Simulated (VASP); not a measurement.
```
CELL_PARAMETERS angstrom
-1.98389 3.43620 0.00000
3.96778 0.00000 0.00000
0.00000 0.00000 -19.40158
ATOMIC_POSITIONS crystal
Si 0.33333 0.66667 0.66658
Si 0.66667 0.33333 0.33325
Si 0.00000 0.00000 0.99991
Ge 0.66667 0.33333 0.83329
Ge 0.00000 0.00000 0.49995
Ge 0.33333 0.66667 0.16662
Ge 0.66667 0.33333 0.95993
Ge 0.00000 0.00000 0.62659
Ge 0.33333 0.66667 0.29326
Ge 0.33333 0.66667 0.79021
Ge 0.66667 0.33333 0.45687
Ge 0.00000 0.00000 0.12354
```

Space group R3m; started from the ordered alloy on diamond lattice prototype, which need not be the ambient phase; computed pressure about 3 GPa in this cell.

The calculation used DFT, PBE, plane waves, PAW in VASP 6.6.1.

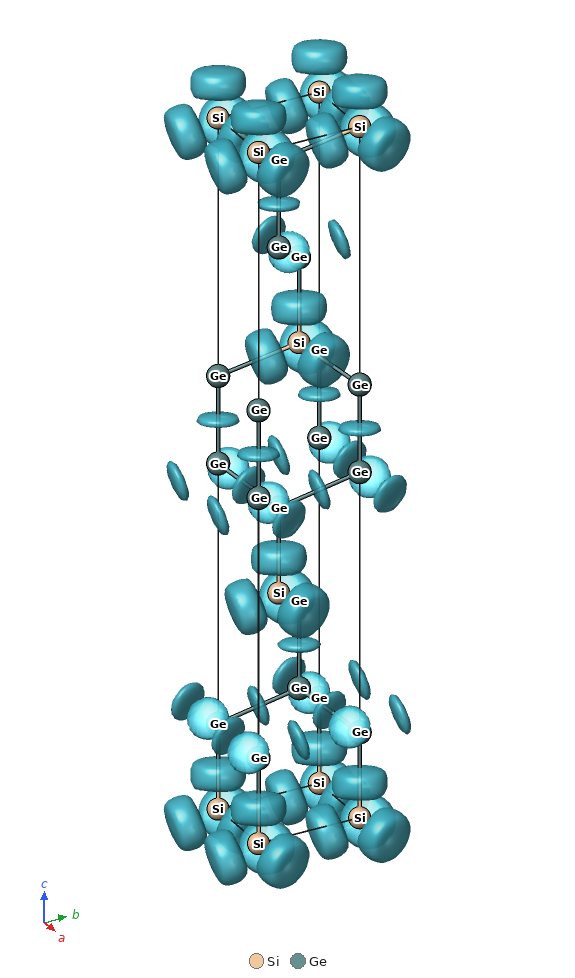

SiGe3. Isosurface of the electron localisation function at 0.7 (cyan), seen slightly off an axis. Only the valence region is drawn (cores and ρ < 0.01 e/Å³ removed). Sticks mark near contacts.

Core electrons are frozen (PAW), and the valence fields are smoothed inside the atomic spheres.

### Identify the bonds, lone pairs and shells in this picture.

The surface consists of twelve regions between bonded Ge–Ge atoms (shared pairs) and twelve regions between bonded Ge–Si atoms (shared pairs), counted in one cell of 12 atoms. Regions shared between cells count once.

Values along some short contacts:
Si–Ge (2.40 Å): the ELF peaks at about 0.95 between the atoms; localised, covalent bonding. Ge–Ge (2.44 Å): the ELF peaks at about 0.80 between the atoms: a shared electron pair.

### Metal or insulator at this level of theory?

It is gapped, with a Kohn–Sham gap of 0.39 eV on the k-point mesh, an upper bound to the gap of this method.

Timing: the PBE single point behind this (4 atoms in its input) needed 4.4 min of wall time on one MPI rank of Intel Xeon 6975P-C. Launch command: `mpirun -np 1 vasp_std`. The host was shared with other jobs.
